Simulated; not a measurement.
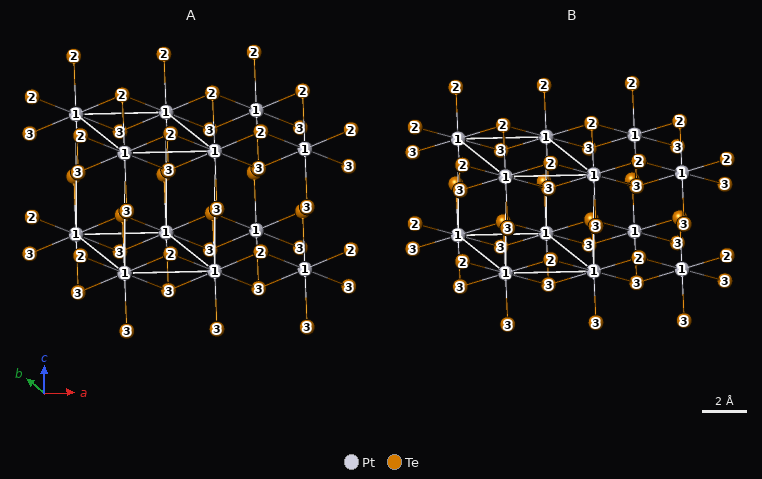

Two geometries of crystalline Te₂Pt (built on the 1T (CdI2) bulk type), drawn at one scale. One is the start of a relaxation, the other its converged end. A ball-and-stick model of the cell of the calculation, repeated 2 × 1 × 1 with one cell outlined, seen from a free direction.

Level of theory: DFT, PBE-D3(BJ), plane waves, PAW. Settings: plane-wave cutoff 420 eV; k-point mesh 6 × 6 × 4; occupations fermi dirac; smearing width 0.02 eV; no spin polarisation; cell and atoms relaxed; force threshold 0.005 eV/Å.

Q: Which of the two is the end point?

A: Structure B is the relaxed one. After 6 accepted moves (7 points after the start) the energy has fallen by 433 meV per atom. Largest force component: 2 eV/Å at the start, 0.0019 eV/Å at the end. Pressure: −12.85 GPa at the start and −0.01 GPa at the end. The SCF was repeated once at an unchanged geometry on a basis and grid sized afresh for the cell, which shifted the energy by 1.1 meV per atom at most. The largest moves relative to the cell, 0.010 Å, are those of Te2 and Te3. Te2 goes along +c. Pt stays in place. Cell: a = b 4.139 → 4.048 Å (−2.2 %), c 6.396 → 5.137 Å (−19.7 %). Volume −23.2 %. Near-neighbour distances that change, for instance: Te2–Te3 4.126 → 3.587 Å, Te2–Te3 (another image) 3.861 → 3.362 Å, Pt1–Te2 2.922 → 2.704 Å. Among the angles between lasting bonds that change: Te2–Pt1–Te2 90.2° → 96.9°, Pt1–Te2–Pt1 90.2° → 96.9°, Te2–Pt1–Te3 89.8° → 83.1°. The space group stays P-3m1 (No. 164). The run took 16 s on 2 threads of Arm Neoverse V1, on a shared host, peak memory 0.36 GiB.
